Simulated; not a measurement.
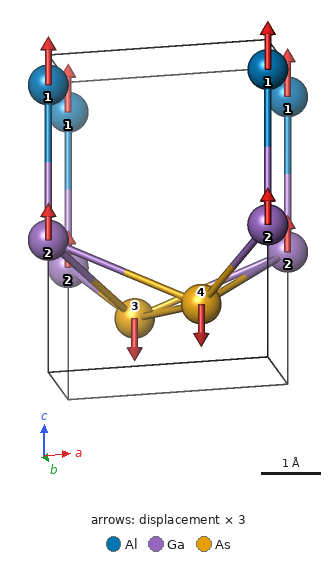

This is a relaxation of crystalline AlGaAs₂ (a generated structure, set up in P6mm) (coarse preliminary run). The starting structure is drawn; red arrows show the displacements (the part carried along by the change of the cell is left out), magnified 3 times.

Style: ball-and-stick. Shown: the cell of the calculation, from a free direction.

Theory: DFT PBE, scalar-relativistic, plane waves, PAW. (plane-wave cutoff 420 eV; k-point mesh 6 × 6 × 4; occupations gaussian; smearing width 0.1 eV; no spin polarisation; cell and atoms relaxed; force threshold 0.04 eV/Å; at most 70 steps)

> Describe the change and its energy.

After 3 accepted moves (5 points after the start) the energy has fallen by 0.452 eV per cell of the calculation. The largest force component goes from 0.62 to 0.035 eV/Å. Pressure: 1.42 GPa at the start and 0.03 GPa at the end. The line search rejected the trial step at point 3 of the run, counted from 0. The SCF was repeated once at an unchanged geometry on a basis and grid sized afresh for the cell, which shifted the energy by less than 0.05 meV per cell of the calculation at most. The largest move relative to the cell is that of Al1, 0.28 Å along +c. By element the largest moves are Al 0.28 Å, As 0.25 Å, Ga 0.22 Å. The drawn cell changes as follows: a = b 4.578 → 4.730 Å (+3.3 %), c 5.500 → 5.030 Å (−8.5 %); the volume changes by −2.3 %. Among the contacts that change: Al1–Ga2 2.810 → 2.504 Å, Ga2–As3 2.874 → 3.116 Å, Al1–As3 3.133 → 2.910 Å, Al1–Ga2 (another image) 2.690 → 2.527 Å. The space group stays P6mm (No. 183). Cost: 18 s on 1 thread of Intel(R) Xeon(R) Platinum 8559C (Emerald Rapids), on a shared host, peak memory 0.43 GiB.
